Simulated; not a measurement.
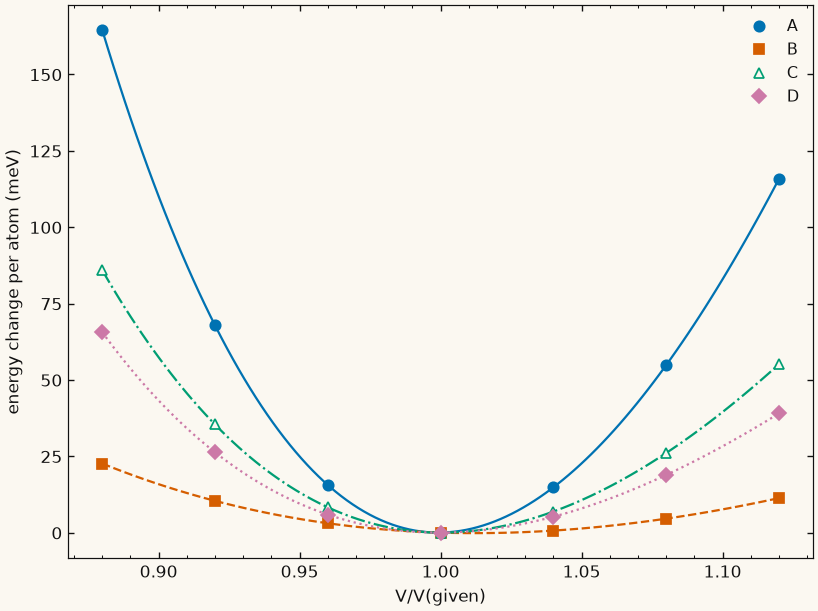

Plotted: energy change per atom against V/V(given), with one curve for each element, for Ag, Bi, Ca and W (all in space group Fd-3m (No. 227)). The labels are replaced by letters.

Calculation: plane-wave DFT, scalar-relativistic PAW made under PBE with cores redone for the functional, no dispersion; the given relaxed cell is scaled uniformly, energy at zero smearing counts from the unscaled cell, pressure at the given Fermi-Dirac smearing is positive in compression. Level: r2SCAN, no spin polarisation.

- wave cutoff: 500 eV
- smearing width: 0.1 eV

**Which letter stands for which compound?**

A: W; B: Ca; C: Bi; D: Ag.

Time and hardware: 28 timed runs behind this (r2SCAN equation of state) needed 7 to 20 s of wall time each (median 11 s), on one thread of Intel Xeon Platinum 8259CL (Skylake/Cascade Lake). Shared hosts; development build.
